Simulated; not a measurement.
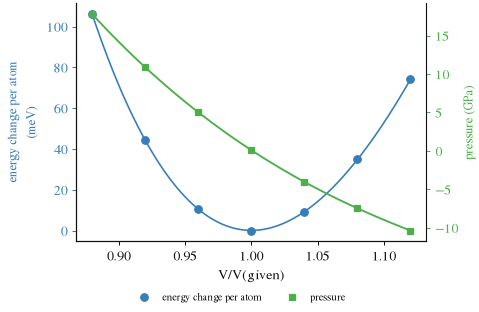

The picture above shows the energy change per atom and pressure against V/V(given) for Ti, space group Fm-3m (No. 225).

Starting cell:
```cif
data_structure
_symmetry_space_group_name_H-M 'P 1'
_symmetry_Int_Tables_number 1
_cell_length_a 2.9053
_cell_length_b 2.9053
_cell_length_c 2.9053
_cell_angle_alpha 60.000
_cell_angle_beta 60.000
_cell_angle_gamma 60.000
_cell_volume 17.34
loop_
_atom_site_label
_atom_site_type_symbol
_atom_site_fract_x
_atom_site_fract_y
_atom_site_fract_z
_atom_site_occupancy
Ti1 Ti 0.00000 0.00000 0.00000 1
```

Calculation: plane-wave DFT, scalar-relativistic PAW made under PBE with cores redone for the functional, no dispersion; the given relaxed cell is scaled uniformly, energy at zero smearing counts from the unscaled cell, pressure at the given Fermi-Dirac smearing is positive in compression. Level: r2SCAN, spin-polarised. The state reached is without moments.

- wave cutoff: 500 eV
- smearing width: 0.05 eV
- k mesh: 15×15×15

V(given) is 17.34 Å³/atom.

### How stiff is the solid, and where is its volume at rest?

A third-order Birch–Murnaghan fit gives V0 = 17.34 Å³/atom, B0 = 113 GPa and B′ = 3.4.

### Read off the course of the pressure.

It falls from 17.79 GPa at V/V(given) 0.88 to −10.37 GPa at 1.12, and changes sign near 1.00.

Limits of the calculation: search for a lower magnetic state is off.

Cost: 7 timed runs behind this (r2SCAN equation of state) needed 8.5 to 13 s of wall time each (median 9.8 s), on 2 threads of Arm Neoverse V1. Launch command: `dft run input.yaml --threads 2 --pin off --max-ram 6144MiB --backend cpu --events-out ev --progress --plain --runs-dir out`. The hosts were shared, and the program was a development build.
